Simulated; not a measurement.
## HfSiO₄: band-structure calculation (part 1 of 2)

The run: band-structure calculation of HfSiO₄ (P2₁/m, 12 atoms in the cell). Method and program: DFT, PBE with spin-orbit coupling, plane waves, PAW.

The structure was built on a prototype by a generator; it need not be a known phase. The geometry comes from this level: r2SCAN. Figures and captions count atoms from 1; the log counts them from 0 in places.

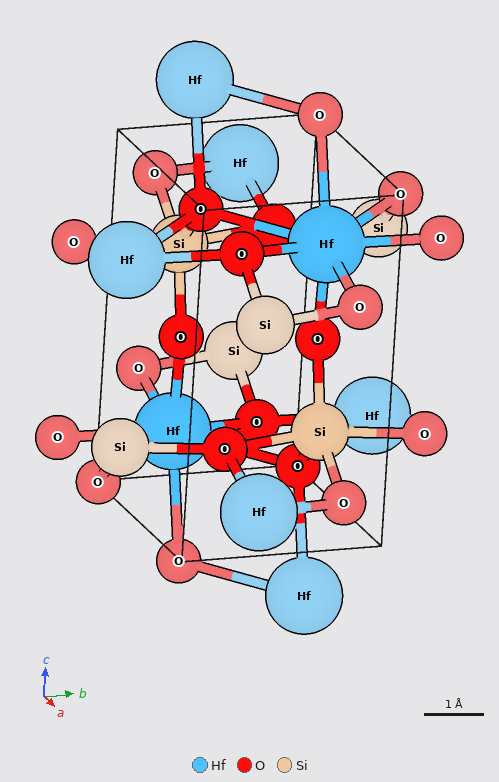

The structure (ball-and-stick view of the cell of the calculation, seen slightly off an axis; neighbours outside the cell are drawn fainter). An atom can appear more than once, as a periodic image.

## Results in brief

| quantity | value |
| --- | --- |
| outcome | converged |
| space group (tolerance 0.01 Å) | P2₁/m (11) |
| electrons treated | 108 |
| free energy | −37306.4360 eV |
| Fermi energy | 10.842 eV |
| gap on the k-point mesh | 4.66 eV |
| net moment of the cell | 0.00 μB |
| integrated absolute moment | 0.00 μB |
| pressure | 6.36 GPa |
| largest force (length of the vector) | 0.252 eV/Å |
| hardware | 1 × NVIDIA H100 80GB HBM3, 2 threads of AMD EPYC (Zen 3), 1656 GiB of memory available, shared host |
| wall time | 25 s (CPU time 18 s) |
| peak memory | 2 GiB |

The cell is under a pressure of 6.4 GPa at this level, so it is not at its equilibrium volume.

## Input
```yaml
crystal:
  lattice:
    - [5.325217015, 0.0, 0.5257493608]
    - [0.0, 3.5800380744, 0.0]
    - [0.7210438904, 0.0, 6.7706105221]
  atoms:
    - { symbol: Hf, position: [0.2664605619, 0.25, 0.1911761991] }
    - { symbol: Hf, position: [0.7335394381, 0.75, 0.8088238009] }
    - { symbol: O, position: [0.4240533042, 0.25, 0.8586256727] }
    - { symbol: O, position: [0.5759466958, 0.75, 0.1413743273] }
    - { symbol: O, position: [0.1007539931, 0.75, 0.1576663047] }
    - { symbol: O, position: [0.8992460069, 0.25, 0.8423336953] }
    - { symbol: Si, position: [0.2066312141, 0.25, 0.7105496247] }
    - { symbol: Si, position: [0.7933687859, 0.75, 0.2894503753] }
    - { symbol: O, position: [0.2963323615, 0.25, 0.4673339018] }
    - { symbol: O, position: [0.7036676385, 0.75, 0.5326660982] }
    - { symbol: O, position: [0.1462864297, 0.75, 0.7248033332] }
    - { symbol: O, position: [0.8537135703, 0.25, 0.2751966668] }
kpoints:
  mp_grid: { grid: [6, 8, 4] }
  band_path:
    path:
      - [0.0, 0.0, 0.0]
      - [0.0, -0.5, 0.0]
      - [0.0, -0.5, -0.5]
      - [0.0, 0.0, -0.5]
      - [-0.5, 0.0, -0.5]
      - [-0.5, -0.5, -0.5]
      - [-0.5, -0.5, 0.0]
      - [-0.5, 0.0, 0.0]
      - [0.0, 0.375, -0.5]
      - [0.0, -0.3, -0.5]
    npoints: 1
hamiltonian:
  xc: pbe
scf:
  occupations: { method: fixed }
  n_extra_bands: 14
magnetization:
  noncollinear: true
  spin_orbit: true
output:
  forces: true
  stress: true
  eigenvalues: true
  write_density: true
  write_potential: true
  elf: true
  volumetric_format: npy
```

## Output
```
scf.n_extra_bands = 14 over 108 filled bands (N_el = 108.0): the run solves 122 bands
Engine: dft, x86_64-unknown-linux-gnu
Pseudopotentials: kind: paw_fr
Pseudopotential: Hf, paw_fr, valence charge 26, recommended cutoff 420 eV (normal), Hf.paw#standard-fr
Pseudopotential: O, paw_fr, valence charge 6, recommended cutoff 420 eV (normal), O.paw#standard-fr
Pseudopotential: Si, paw_fr, valence charge 4, recommended cutoff 420 eV (normal), Si.paw#standard-fr
Functional definition: PBE
  parameter kappa = 0.804
  parameter beta = 0.06672455060314922
  exchange = pbe_x(kappa = kappa, mu = beta*pi^2/3)
  correlation = pbe_c(beta = beta)
non-collinear run that drives no moment, with spin-orbit: no starting moment large enough to seed its density (crystal.atoms[].spin), no starting occupations that ask for one, no magnetisation constraint and no magnetic field, so the semilocal B_xc is pinned to zero
Crystal: 12 atoms, lattice volume = 127.721 Å³
Basis set: ecut = 420 eV, 2477 PW (Γ), exchange–correlation on 72×48×96 points (8 copies of the dense FFT grid, shifted against one another)
Bands: 122, of which v1, the nominal top of the filled ones, is band 108 counted from 1 (107 counted from 0)
Symmetry: 4 space group operations + 4 with time reversal
Magnetic group: BNS 11.51 (UNI 58), of the structure as read, at distance tolerance 5.0e-5 Å
k-points: 70 of 192
Projection manifold: j_resolved (fully-relativistic pseudo-atomic orbitals)
Non-local potential: Hf, projectors of the file, l = 0: 3, l = 1: 4, l = 2: 4, l = 3: 6
Non-local potential: O, projectors of the file, l = 0: 2, l = 1: 4, l = 2: 2
Non-local potential: Si, projectors of the file, l = 0: 2, l = 1: 4, l = 2: 4
PAW form: soft (Blöchl's): semilocal exchange-correlation on the pseudo side does not see the compensation charge
PAW one-centre angular grid: Hf, 590 points (default); XC on 64 Gauss nodes
PAW one-centre angular grid: O, 110 points (default); XC on 64 Gauss nodes
PAW one-centre angular grid: Si, 110 points (default); XC on 64 Gauss nodes
Initial density: superposition of atomic densities (chi_scale 0.1, normalization cell, long waves kept (reshape's long-wave potential 0.33 eV rms))
Initial wavefunctions: pseudopotential atomic-orbital guess
Functional: x = pbe(κ = 0.804, μ = 0.2195149727645171), c = pbe(β = 0.06672455060314922)
SCF iter   1: F=—  HF=-37316.770572 eV  |F-HF|=—  |Δ(HF+E_count)|=         —  Δρ=1.22e-1  dr2=4.10e1  dr2_m=0.00e0 (ungated)  ethr=3.10e-3  |M|=0.00e0 ∫|m|=0.00e0 μB  |m|>n=0.0e0 m-floor=0.0e0 τ_xc=0.0e0  β_m=0.30  ⟨swp⟩=5.0  Hψ=17293  notcnv=0  defer=640
preconditioner: auto → Resta (q_TF=auto, 2.653 Å⁻¹)  ε∞=6.1  [insulator: Δε(μ)=1.914 eV  Ē_g=13.908 eV  n_scr=40 (ndim 8)  ℏωp=31.5 eV  f_vac=0.000  ε∞_Penn≈6.1]
spin=Noncollinear: Resta preconditioning applied to the charge; magnetization (m_x, m_y, m_z) channels mix plain (no charge-response kernel on spin).
SCF iter   2: F=—  HF=-37310.361178 eV  |F-HF|=—  |Δ(HF+E_count)|=    6.41e0  Δρ=7.42e-2  dr2=1.23e1  dr2_m=0.00e0 (ungated)  ethr=3.10e-3  |M|=0.00e0 ∫|m|=0.00e0 μB  |m|>n=0.0e0 m-floor=0.0e0 τ_xc=0.0e0  β_m=0.45  ⟨swp⟩=3.0  Hψ=9151  notcnv=0  defer=626
SCF iter   3: F=—  HF=-37306.962408 eV  |F-HF|=—  |Δ(HF+E_count)|=    3.40e0  Δρ=3.59e-2  dr2=2.62e0  dr2_m=0.00e0 (ungated)  ethr=3.10e-3  |M|=0.00e0 ∫|m|=0.00e0 μB  |m|>n=0.0e0 m-floor=0.0e0 τ_xc=0.0e0  β_m=0.47  ⟨swp⟩=3.2  Hψ=8317  notcnv=0  defer=626
SCF iter   4: F=—  HF=-37306.368804 eV  |F-HF|=—  |Δ(HF+E_count)|=   5.94e-1  Δρ=1.44e-2  dr2=1.85e-1  dr2_m=0.00e0 (ungated)  ethr=2.43e-3  |M|=0.00e0 ∫|m|=0.00e0 μB  |m|>n=0.0e0 m-floor=0.0e0 τ_xc=0.0e0  β_m=0.73  ⟨swp⟩=3.0  Hψ=9114  notcnv=0  defer=672
SCF iter   5: F=—  HF=-37306.446318 eV  |F-HF|=—  |Δ(HF+E_count)|=   7.75e-2  Δρ=6.79e-3  dr2=6.26e-2  dr2_m=0.00e0 (ungated)  ethr=1.72e-4  |M|=0.00e0 ∫|m|=0.00e0 μB  |m|>n=0.0e0 m-floor=0.0e0 τ_xc=0.0e0  β_m=0.77  ⟨swp⟩=3.1  Hψ=8171  notcnv=0  defer=700
SCF iter   6: F=—  HF=-37306.438820 eV  |F-HF|=—  |Δ(HF+E_count)|=   7.50e-3  Δρ=3.00e-3  dr2=1.36e-2  dr2_m=0.00e0 (ungated)  ethr=5.80e-5  |M|=0.00e0 ∫|m|=0.00e0 μB  |m|>n=0.0e0 m-floor=0.0e0 τ_xc=0.0e0  β_m=0.67  ⟨swp⟩=2.1  Hψ=7614  notcnv=0  defer=700
SCF iter   7: F=—  HF=-37306.435480 eV  |F-HF|=—  |Δ(HF+E_count)|=   3.34e-3  Δρ=1.10e-3  dr2=2.02e-3  dr2_m=0.00e0 (ungated)  ethr=1.26e-5  |M|=0.00e0 ∫|m|=0.00e0 μB  |m|>n=0.0e0 m-floor=0.0e0 τ_xc=0.0e0  β_m=0.84  ⟨swp⟩=2.9  Hψ=8191  notcnv=0  defer=700
SCF iter   8: F=—  HF=-37306.436379 eV  |F-HF|=—  |Δ(HF+E_count)|=   8.99e-4  Δρ=4.63e-4  dr2=2.45e-4  dr2_m=0.00e0 (ungated)  ethr=1.87e-6  |M|=0.00e0 ∫|m|=0.00e0 μB  |m|>n=0.0e0 m-floor=0.0e0 τ_xc=0.0e0  β_m=0.70  ⟨swp⟩=2.0  Hψ=7199  notcnv=0  defer=700
SCF iter   9: F=—  HF=-37306.435717 eV  |F-HF|=—  |Δ(HF+E_count)|=   6.62e-4  Δρ=1.38e-4  dr2=3.19e-5  dr2_m=0.00e0 (ungated)  ethr=2.27e-7  |M|=0.00e0 ∫|m|=0.00e0 μB  |m|>n=0.0e0 m-floor=0.0e0 τ_xc=0.0e0  β_m=0.78  ⟨swp⟩=2.0  Hψ=7886  notcnv=0  defer=670
SCF iter  10: F=—  HF=-37306.436042 eV  |F-HF|=—  |Δ(HF+E_count)|=   3.25e-4  Δρ=4.86e-5  dr2=3.77e-6  dr2_m=0.00e0 (ungated)  ethr=2.95e-8  |M|=0.00e0 ∫|m|=0.00e0 μB  |m|>n=0.0e0 m-floor=0.0e0 τ_xc=0.0e0  β_m=0.89  ⟨swp⟩=2.0  Hψ=7828  notcnv=0  defer=524
SCF iter  11: F=—  HF=-37306.436046 eV  |F-HF|=—  |Δ(HF+E_count)|=   3.39e-6  Δρ=2.54e-5  dr2=7.34e-7  dr2_m=0.00e0 (ungated)  ethr=3.49e-9  |M|=0.00e0 ∫|m|=0.00e0 μB  |m|>n=0.0e0 m-floor=0.0e0 τ_xc=0.0e0  β_m=0.80  ⟨swp⟩=2.0  Hψ=7230  notcnv=0  defer=524
SCF iter  12: F=—  HF=-37306.436046 eV  |F-HF|=—  |Δ(HF+E_count)|=   3.12e-8  Δρ=1.63e-5  dr2=2.81e-7  dr2_m=0.00e0 (ungated)  ethr=6.80e-10  |M|=0.00e0 ∫|m|=0.00e0 μB  |m|>n=0.0e0 m-floor=0.0e0 τ_xc=0.0e0  β_m=0.68  ⟨swp⟩=2.0  Hψ=7219  notcnv=0  defer=524
SCF iter  13: F=-37306.436046 eV  HF=-37306.436046 eV  |F-HF|=6.72e-9  |Δ(HF+E_count)|=   3.62e-8  Δρ=3.57e-6  dr2=2.33e-8  dr2_m=0.00e0 (ungated)  ethr=9.26e-11  |M|=0.00e0 ∫|m|=0.00e0 μB  |m|>n=0.0e0 m-floor=0.0e0 τ_xc=0.0e0  ⟨swp⟩=14.8  Hψ=34712  notcnv=0
SCF 1 converged in 13 iterations: F = -37306.436046 eV  dr2 = 2.33e-8
  greatest PAW one-centre occupation: 0.999 electrons in one spin orbital (limit 2), on the Hf atom at site 1 (counted from 0), in its partial waves of l = 0
```

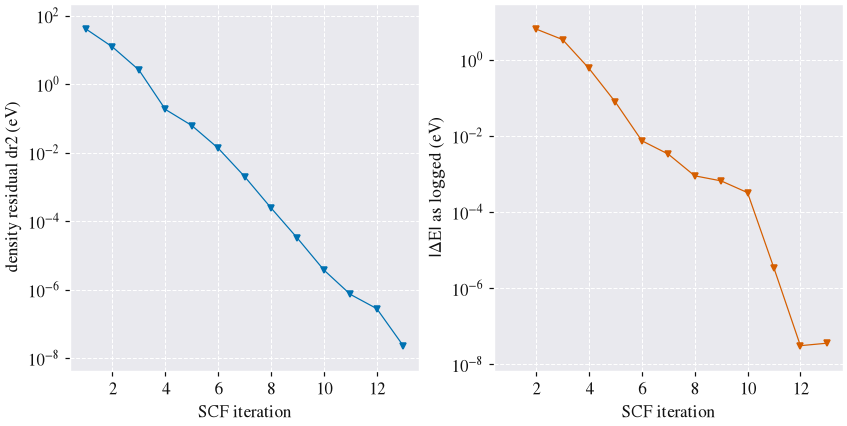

Convergence of the self-consistent field: density residual dr2 and size of the energy change against the SCF iteration. The residual falls at every step.

```
NSCF: frozen V_eff on 10 k-points
SCF converged after 13 iterations
Magnetization: |M| = 0.0000 μB,  M = (+0.0000, +0.0000, +0.0000) μB
Absolute magnetization: 0.0000 μB (∫|m|)
  site 0: m = (+0.0000, +0.0000, +0.0000) μB, |m| = 0.0000 μB  (R = 0.79 Å)
  site 1: m = (+0.0000, +0.0000, +0.0000) μB, |m| = 0.0000 μB  (R = 0.79 Å)
  site 2: m = (+0.0000, +0.0000, +0.0000) μB, |m| = 0.0000 μB  (R = 0.70 Å)
  site 3: m = (+0.0000, +0.0000, +0.0000) μB, |m| = 0.0000 μB  (R = 0.70 Å)
  site 4: m = (+0.0000, +0.0000, +0.0000) μB, |m| = 0.0000 μB  (R = 0.70 Å)
  site 5: m = (+0.0000, +0.0000, +0.0000) μB, |m| = 0.0000 μB  (R = 0.70 Å)
  site 6: m = (+0.0000, +0.0000, +0.0000) μB, |m| = 0.0000 μB  (R = 0.67 Å)
  site 7: m = (+0.0000, +0.0000, +0.0000) μB, |m| = 0.0000 μB  (R = 0.67 Å)
  site 8: m = (+0.0000, +0.0000, +0.0000) μB, |m| = 0.0000 μB  (R = 0.67 Å)
  site 9: m = (+0.0000, +0.0000, +0.0000) μB, |m| = 0.0000 μB  (R = 0.67 Å)
  site 10: m = (+0.0000, +0.0000, +0.0000) μB, |m| = 0.0000 μB  (R = 0.75 Å)
  site 11: m = (+0.0000, +0.0000, +0.0000) μB, |m| = 0.0000 μB  (R = 0.75 Å)
Free energy (F): -37306.436046 eV
Harris-Foulkes:  -37306.436046 eV  (|F-HF|=6.72e-9)
Internal energy: -37306.436046 eV  (E = F + TS)
E sigma→0 (E₀):  -37306.436046 eV
Fermi energy:    10.841729 eV
--- Per-component energies (eV) ---
  E_band       = -169.281062
  E_kinetic    = 2356.237876
  E_local      = -15864.949510  (includes V_loc(G=0)·N_el)
  E_nonlocal   = -2057.909549
  E_hartree    = 7115.330740
  E_xc         = -1305.655920
  E_vxc        = -1386.986858  (∫ρ·V_xc dr)
  E_paw        = -16186.218841  (= ΣΔE_a)
  E_vpaw       = 2553.644728  (= ΣTr[D̂ρ^β])
  E_aug_tail   = 0.020167  (compensation charges beyond the density's cutoff)
  E_ewald      = -11363.291007
  E_smearing   = -0.000000  (= −TS)
  E_closure    = 0.000000  (closes the sum)
  Σ components = -37306.436046   (vs F -37306.436046, Δ=0.00e0)
--- Forces (eV/Å), atoms counted from 1 ---
  atom   1  Hf     0.10539776     0.00000000    -0.05150536
  atom   2  Hf    -0.10539776    -0.00000000     0.05150536
  atom   3  O      0.20824327    -0.00000000     0.14208744
  atom   4  O     -0.20824327     0.00000000    -0.14208744
  atom   5  O      0.12652570     0.00000000    -0.16326501
  atom   6  O     -0.12652570    -0.00000000     0.16326501
  atom   7  Si     0.04003204    -0.00000000     0.00290508
  atom   8  Si    -0.04003204     0.00000000    -0.00290508
  atom   9  O      0.11062879     0.00000000    -0.16314290
  atom  10  O     -0.11062879    -0.00000000     0.16314290
  atom  11  O     -0.00344730     0.00000000    -0.00347358
  atom  12  O      0.00344730    -0.00000000     0.00347358
  max |Σ_I F_I| component: 1.34e-17 eV/Å
--- Stress (GPa, compression-positive) ---
        6.086411       0.000000      -0.023269
        0.000000       6.453583      -0.000000
       -0.023269      -0.000000       6.540740
  P = ⅓ Tr σ = 6.3602 GPa (63.602 kbar)
--- Band table (eV; the first three rows and the last of 70) ---
  k-point 0: bands = ["-49.7733", "-49.7733", "-49.7704", "-49.7704", "-24.1886", "-24.1886", "-24.1700", "-24.1700", "-16.7264", "-16.7264", "-16.6732", "-16.6732", "-16.5409", "-16.5409", "-16.4830", "-16.4830", "-8.9925", "-8.9925", "-8.5181", "-8.5181", "-6.9650", "-6.9650", "-6.9466", "-6.9466", "-6.5351", "-6.5351", "-6.3969", "-6.3969", "-5.5183", "-5.5183", "-5.5019", "-5.5019", "-0.5911", "-0.5911", "-0.5814", "-0.5814", "-0.5755", "-0.5755", "-0.5731", "-0.5731", "-0.5451", "-0.5451", "-0.5429", "-0.5429", "1.1241", "1.1241", "1.1456", "1.1456", "1.1490", "1.1490", "1.1510", "1.1510", "1.1637", "1.1637", "1.1656", "1.1656", "1.1907", "1.1907", "1.1915", "1.1915", "3.8607", "3.8607", "4.2288", "4.2288", "4.4294", "4.4294", "4.6402", "4.6402", "4.7945", "4.7945", "5.0025", "5.0025", "5.4344", "5.4344", "6.9015", "6.9015", "6.9242", "6.9242", "7.1495", "7.1495", "7.2008", "7.2008", "7.8224", "7.8224", "8.0492", "8.0492", "8.1568", "8.1568", "8.5051", "8.5051", "8.8929", "8.8929", "9.1630", "9.1630", "9.3713", "9.3713", "9.7011", "9.7011", "9.7535", "9.7535", "9.8235", "9.8235", "9.9703", "9.9703", "10.0628", "10.0628", "10.2926", "10.2926", "15.5048", "15.5048", "15.9087", "15.9087", "16.1702", "16.1702", "16.2695", "16.2695", "16.5610", "16.5610", "16.8808", "16.8808", "16.9332", "16.9332"]
```
